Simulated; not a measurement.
## Two runs on MgF3

System: MgF3 (R-3m, 4 atoms in the cell).
Method of the first run: DFT PBE, scalar-relativistic, plane waves, PAW, no spin polarisation.

The structure was made by a generator, so it may or may not be a known phase. Text and figures count atoms from 1; the logs count them from 0 in places.

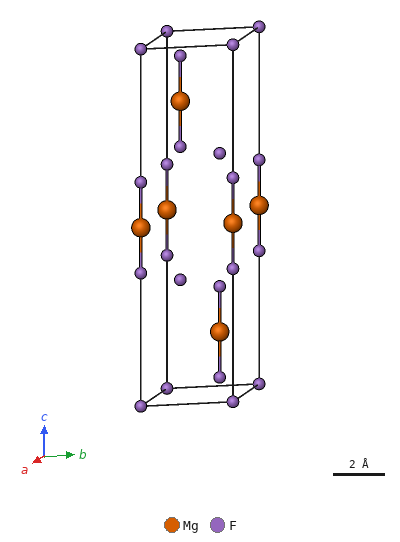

Figure 1. The structure as given in the input (ball-and-stick view of the cell 3 times as large as that of the calculation, set on its symmetry axes, seen slightly off an axis). An atom can appear more than once, as a periodic image.

## Input, the first run
```yaml
crystal:
  lattice:
    - [1.88405992, 1.0877625, 4.81859108]
    - [-1.88405992, 1.0877625, 4.81859108]
    - [0.0, -2.17552501, 4.81859108]
  atoms:
    - { symbol: Mg, position: [0.5, 0.5, 0.5] }
    - { symbol: F, position: [0.0, 0.0, 0.0] }
    - { symbol: F, position: [0.62732817, 0.62732817, 0.62732817] }
    - { symbol: F, position: [0.37267183, 0.37267183, 0.37267183] }
basis:
  ecutwfc: 420
kpoints:
  mp_grid: { grid: [6, 6, 6] }
hamiltonian:
  xc: pbe
scf:
  occupations: { method: gaussian, width: 0.1 }
  lower_state_search: "off"
output:
  forces: true
  stress: true
  eigenvalues: true
```

Launched with:
```bash
dft run input.yaml --threads 1 --pin off --max-ram 2560MiB --backend cpu --events-out ev --progress --plain --runs-dir out
```

Hardware: 1 thread of Intel Xeon @ 2.50GHz (Skylake/Cascade Lake), 189 GiB of memory available, shared host.

## Output, shortened to warnings, some set-up lines, iterations and results (the first run)
```
Basis set: ecut = 420 eV, 1169 PW (Γ), exchange–correlation on 72×72×72 points (8 copies of the dense FFT grid, shifted against one another)
Symmetry: 12 space group operations
k-points: 32 of 216
Initial density: superposition of atomic densities (neutral atoms: chi_scale 0, normalization atom), corrected by the library's trained network
[...]
SCF iter   1: F=—  HF=-4344.823218 eV  |F-HF|=—  |Δ(HF+E_count)|=         —  Δρ=1.48e-2  dr2=9.75e-2  ethr=1.77e-3  ⟨swp⟩=5.9  Hψ=3280  notcnv=0
SCF iter   2: F=—  HF=-4344.809660 eV  |F-HF|=—  |Δ(HF+E_count)|=   1.36e-2  Δρ=1.13e-2  dr2=6.85e-2  ethr=3.14e-4  ⟨swp⟩=2.0  Hψ=1024  notcnv=0
SCF iter   3: F=—  HF=-4344.810121 eV  |F-HF|=—  |Δ(HF+E_count)|=   4.61e-4  Δρ=9.83e-3  dr2=5.28e-2  ethr=2.21e-4  ⟨swp⟩=2.0  Hψ=767  notcnv=0
SCF iter   4: F=—  HF=-4344.811027 eV  |F-HF|=—  |Δ(HF+E_count)|=   9.05e-4  Δρ=6.84e-3  dr2=2.54e-2  ethr=1.70e-4  ⟨swp⟩=2.0  Hψ=759  notcnv=0
SCF iter   5: F=—  HF=-4344.809213 eV  |F-HF|=—  |Δ(HF+E_count)|=   1.81e-3  Δρ=2.31e-3  dr2=2.86e-3  ethr=8.20e-5  ⟨swp⟩=2.0  Hψ=767  notcnv=0
SCF iter   6: F=—  HF=-4344.809374 eV  |F-HF|=—  |Δ(HF+E_count)|=   1.61e-4  Δρ=3.88e-4  dr2=4.53e-5  ethr=9.23e-6  ⟨swp⟩=2.6  Hψ=1170  notcnv=0
SCF iter   7: F=—  HF=-4344.809291 eV  |F-HF|=—  |Δ(HF+E_count)|=   8.31e-5  Δρ=6.03e-5  dr2=1.47e-6  ethr=1.46e-7  ⟨swp⟩=2.0  Hψ=1042  notcnv=0
SCF iter   8: F=—  HF=-4344.809293 eV  |F-HF|=—  |Δ(HF+E_count)|=   2.23e-6  Δρ=1.76e-5  dr2=1.48e-7  ethr=4.73e-9  ⟨swp⟩=2.0  Hψ=1127  notcnv=0
SCF iter   9: F=-4344.809293 eV  HF=-4344.809293 eV  |F-HF|=2.11e-9  |Δ(HF+E_count)|=   6.61e-8  Δρ=3.12e-6  dr2=5.54e-9  ethr=3.23e-10  ⟨swp⟩=5.0  Hψ=2702  notcnv=0
SCF 1 converged in 9 iterations: F = -4344.809293 eV  dr2 = 5.54e-9
SCF converged after 9 iterations
Free energy (F): -4344.809293 eV
Harris-Foulkes:  -4344.809293 eV  (|F-HF|=2.11e-9)
Internal energy: -4344.754858 eV  (E = F + TS)
E sigma→0 (E₀):  -4344.782075 eV
Entropy (-TS):   -0.054436 eV (-13.609 meV/atom)
Fermi energy:    1.792156 eV
--- Per-component energies (eV) ---
  E_band       = -511.424744
  E_kinetic    = 690.332771
  E_local      = -3727.475687  (includes V_loc(G=0)·N_el)
  E_nonlocal   = 316.309534
  E_hartree    = 1387.028466
  E_xc         = -266.169671
  E_vxc        = -341.217460  (∫ρ·V_xc dr)
  E_paw        = -891.737599  (= ΣΔE_a)
  E_vpaw       = -223.435008  (= ΣTr[D̂ρ^β])
  E_aug_tail   = 0.006164  (compensation charges beyond the density's cutoff)
  E_ewald      = -1853.048835
  E_smearing   = -0.054436  (= −TS)
  E_closure    = 0.000000  (closes the sum)
  Σ components = -4344.809293   (vs F -4344.809293, Δ=0.00e0)
--- Forces (eV/Å), atoms counted from 1 ---
  atom   1  Mg    -0.00000000     0.00000000     0.00000000
  atom   2  F     -0.00000000    -0.00000000     0.00000000
  atom   3  F      0.00000000     0.00000000    -1.99746019
  atom   4  F      0.00000000    -0.00000000     1.99746019
  max |Σ_I F_I| component: 1.18e-30 eV/Å
--- Stress (GPa, compression-positive) ---
       19.639080       0.000000      -0.000000
        0.000000      19.639080       0.000000
        0.000000       0.000000     -18.036789
  P = ⅓ Tr σ = 7.0805 GPa (70.805 kbar)
```

The input of the second run differs as follows (lines with − go, lines with + come):
```diff
-    - { symbol: F, position: [0.0, 0.0, 0.0] }
-    - { symbol: F, position: [0.62732817, 0.62732817, 0.62732817] }
-    - { symbol: F, position: [0.37267183, 0.37267183, 0.37267183] }
+    - { symbol: F, position: [0.0, 0.0, 0.0], spin: 1.0 }
+    - { symbol: F, position: [0.62732817, 0.62732817, 0.62732817], spin: 1.0 }
+    - { symbol: F, position: [0.37267183, 0.37267183, 0.37267183], spin: 1.0 }
+  populations: true
+magnetization:
+  spin_polarized: true
```

What does this change do to the results?

With the same functional and potentials, the second run lies 55.3 meV per atom lower. The largest force goes from 1.997 to 2.045 eV/Å. With spin allowed, the absolute moment of the cell comes to 1.13 μB. Exchange favours parallel spins in the open shell, so the polarised state lies below the unpolarised one. The SCF takes 16 iterations against 9. On the same kind of shared host the second run took about 3.2 times as long.

## Output, shortened to warnings, some set-up lines, iterations and results (the second run)
```
Basis set: ecut = 420 eV, 1169 PW (Γ), exchange–correlation on 72×72×72 points (8 copies of the dense FFT grid, shifted against one another)
Symmetry: 12 space group operations
k-points: 32 of 216
[...]
SCF iter   1: F=—  HF=-4347.826509 eV  |F-HF|=—  |Δ(HF+E_count)|=         —  Δρ=1.19e-1 (↑7.39e-2 ↓1.19e-1)  dr2=1.79e1  dr2_m=1.96e0  M=2.058 μB ∫|m|=2.196 μB  β_m=0.30  …
SCF iter   2: F=—  HF=-4345.781494 eV  |F-HF|=—  |Δ(HF+E_count)|=    2.05e0  Δρ=5.48e-2 (↑5.48e-2 ↓4.80e-2)  dr2=2.94e0  dr2_m=7.13e-1  M=1.174 μB ∫|m|=1.475 μB  β_m=0.30  …
SCF iter   3: F=—  HF=-4345.436909 eV  |F-HF|=—  |Δ(HF+E_count)|=   3.45e-1  Δρ=3.87e-2 (↑3.55e-2 ↓3.87e-2)  dr2=1.55e0  dr2_m=4.52e-1  M=1.127 μB ∫|m|=1.408 μB  β_m=0.30  …
SCF iter   4: F=—  HF=-4345.040517 eV  |F-HF|=—  |Δ(HF+E_count)|=   3.96e-1  Δρ=2.89e-2 (↑2.10e-2 ↓2.89e-2)  dr2=3.88e-1  dr2_m=2.88e-1  M=1.027 μB ∫|m|=1.297 μB  β_m=0.30  …
SCF iter   5: F=—  HF=-4344.953920 eV  |F-HF|=—  |Δ(HF+E_count)|=   8.66e-2  Δρ=1.87e-2 (↑1.85e-2 ↓1.87e-2)  dr2=7.16e-2  dr2_m=1.62e-1  M=1.011 μB ∫|m|=1.241 μB  β_m=0.30  …
[... 7 lines ...]
SCF iter  13: F=—  HF=-4345.030530 eV  |F-HF|=—  |Δ(HF+E_count)|=   1.17e-4  Δρ=8.65e-5 (↑8.20e-5 ↓8.65e-5)  dr2=9.11e-6  dr2_m=2.68e-6  M=1.002 μB ∫|m|=1.133 μB  β_m=0.87  …
SCF iter  14: F=—  HF=-4345.030537 eV  |F-HF|=—  |Δ(HF+E_count)|=   7.35e-6  Δρ=1.88e-5 (↑1.29e-5 ↓1.88e-5)  dr2=7.00e-7  dr2_m=3.62e-8  M=1.002 μB ∫|m|=1.134 μB  β_m=0.94  …
SCF iter  15: F=—  HF=-4345.030538 eV  |F-HF|=—  |Δ(HF+E_count)|=   9.06e-7  Δρ=9.25e-6 (↑3.81e-6 ↓9.25e-6)  dr2=1.03e-7  dr2_m=8.71e-9  M=1.002 μB ∫|m|=1.134 μB  β_m=0.97  …
SCF iter  16: F=-4345.030538 eV  HF=-4345.030538 eV  |F-HF|=1.10e-9  |Δ(HF+E_count)|=   7.17e-8  Δρ=3.06e-6 (↑9.73e-7 ↓3.06e-6)  dr2=7.05e-9  dr2_m=1.18e-9  M=1.002 μB …
SCF 1 converged in 16 iterations: F = -4345.030538 eV  dr2 = 7.05e-9
SCF converged after 16 iterations
Magnetization: 1.0016 μB (16.0008 up, 14.9992 down)
Absolute magnetization: 1.1339 μB (∫|ρ↑−ρ↓|, with the PAW one-centre terms)
Spin contamination: 0.0148 ħ² per cell (⟨S²⟩ above its minimum at these occupations)
Per-site moments (μB) at R_I (Å): [(-0.00302890927359289, 0.7592587004409704), (0.6543888577833106, 0.9275558306423985), (0.18810852294805652, 0.7592587004409704), (0.18810852294805655, 0.7592587004409704)]
Free energy (F): -4345.030538 eV
Harris-Foulkes:  -4345.030538 eV  (|F-HF|=1.10e-9)
Internal energy: -4345.024447 eV  (E = F + TS)
E sigma→0 (E₀):  -4345.027493 eV
Entropy (-TS):   -0.006091 eV (-1.523 meV/atom)
Fermi energy:    2.109908 eV
--- Per-component energies (eV) ---
  E_band       = -512.047730
  E_kinetic    = 690.215265
  E_local      = -3727.254034  (includes V_loc(G=0)·N_el)
  E_nonlocal   = 316.483866
  E_hartree    = 1386.764354
  E_xc         = -266.206758
  E_vxc        = -341.266520  (∫ρ·V_xc dr)
  E_paw        = -891.984473  (= ΣΔE_a)
  E_vpaw       = -223.763360  (= ΣTr[D̂ρ^β])
  E_aug_tail   = 0.006168  (compensation charges beyond the density's cutoff)
  E_ewald      = -1853.048835
  E_smearing   = -0.006091  (= −TS)
  E_closure    = -0.000000  (closes the sum)
  Σ components = -4345.030538   (vs F -4345.030538, Δ=0.00e0)
--- Forces (eV/Å), atoms counted from 1 ---
  atom   1  Mg     0.00000000     0.00000000     0.00000000
  atom   2  F      0.00000000     0.00000000    -0.00000000
  atom   3  F      0.00000000     0.00000000    -2.04498982
  atom   4  F      0.00000000    -0.00000000     2.04498982
  max |Σ_I F_I| component: 4.44e-16 eV/Å
--- Stress (GPa, compression-positive) ---
       19.394196       0.000000      -0.000000
        0.000000      19.394196       0.000000
        0.000000       0.000000     -17.537295
  P = ⅓ Tr σ = 7.0837 GPa (70.837 kbar)
--- Löwdin populations: 4 sites ---
  site symbol       q [e]    m [muB]
     0     Mg      8.4359    -0.0415
     1      F      7.2548     0.6612
     2      F      7.5697     0.1981
     3      F      7.5697     0.1981
  spilling = 0.005480 (of n_electrons = 31.000000)
```

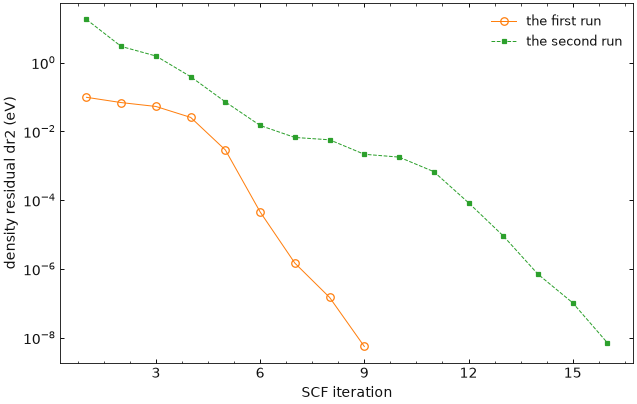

Figure 2. Convergence of the two runs: density residual dr2 against the SCF iteration. The first run takes 9 iterations in all, and the second run takes 16.

## The two runs side by side

| quantity | the first run | the second run |
| --- | --- | --- |
| outcome | converged | converged |
| free energy per atom (eV) | −1086.2023 | −1086.2576 |
| energy per atom, smearing taken to zero (eV) | −1086.1955 | −1086.2569 |
| gap on the mesh (eV) | 0.00 | 0.00 |
| pressure (GPa) | 7.08 | 7.08 |
| largest force (eV/Å) | 1.997 | 2.045 |
| SCF iterations | 9 | 16 |
| irreducible k-points | 32 | 32 |
| plane waves at Γ | 1169 | 1169 |
| net moment of the cell (μB) | – | 1.00 |
| absolute moment of the cell (μB) | – | 1.13 |
| wall time (shared host) | 5.6 s | 18 s |

For the first run: The cell holds an odd number of electrons but the run has no spin polarisation.
